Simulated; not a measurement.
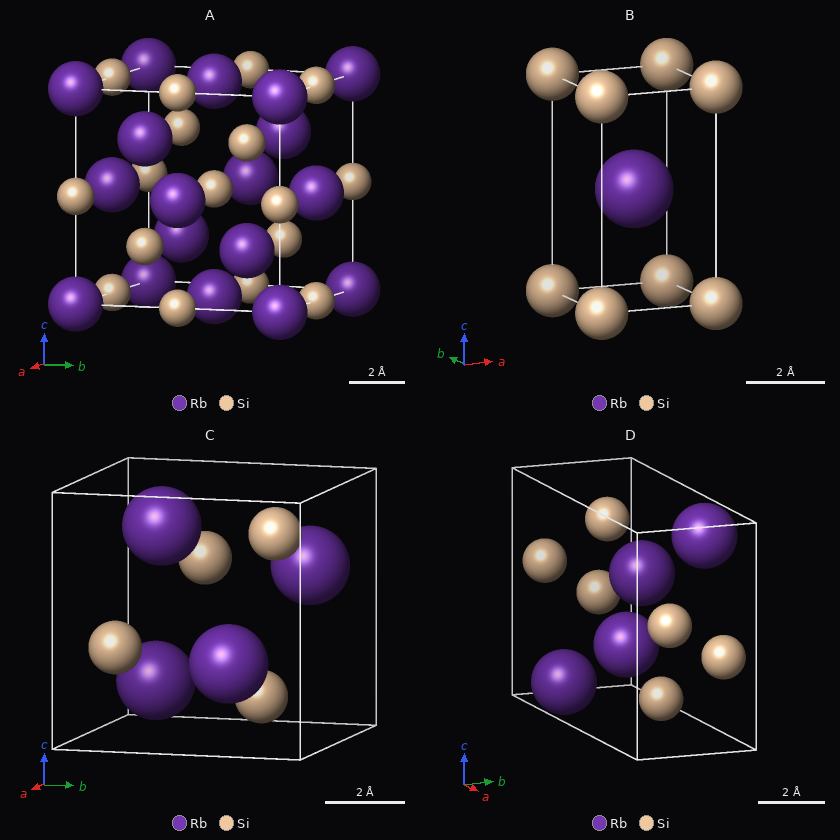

Four structures of RbSi, each relaxed to rest (conventional cells in solid outline, small ones repeated, each panel with its own scale). Method: DFT PBE, scalar-relativistic, plane waves, PAW, without spin polarisation.

**Name the structure in each panel.**

A: 16 atoms a cell on a face-centred cubic lattice, Fd-3m; B: 2 atoms a cell on a primitive tetragonal lattice, P4/mmm; C: 8 atoms a cell on a primitive cubic lattice, P2_13; D: 8 atoms a cell on a primitive orthorhombic lattice, Pnma.

**Rank them by energy, lowest first.**

D, then A (+573 meV/atom), B (+666 meV/atom) and C (+855 meV/atom), energies at zero smearing.

**Collect the results in a table.**

| panel | structure | E − E(lowest) (meV/atom) | volume (Å³/atom) | gap (eV) |
| --- | --- | --- | --- | --- |
| D | Pnma | 0 | 35.9 | metal |
| A | Fd-3m | 573 | 30.9 | metal |
| B | P4/mmm | 666 | 28.9 | metal |
| C | P2_13 | 855 | 35.6 | metal |

Some of these may be structure types tried for this composition rather than known phases, and the most stable form need not be among them. Gaps are taken on the k-mesh or band path of each run.

Cost: 4 timed runs behind this (PBE cell relaxation; inputs of 2 to 8 atoms) took 29 s to 6 min of wall time each, on one thread of Intel Xeon Platinum 8259CL (Skylake/Cascade Lake) or Intel Xeon Platinum 8375C (Ice Lake). The hosts were shared, so the times are rough. The program was a development build.
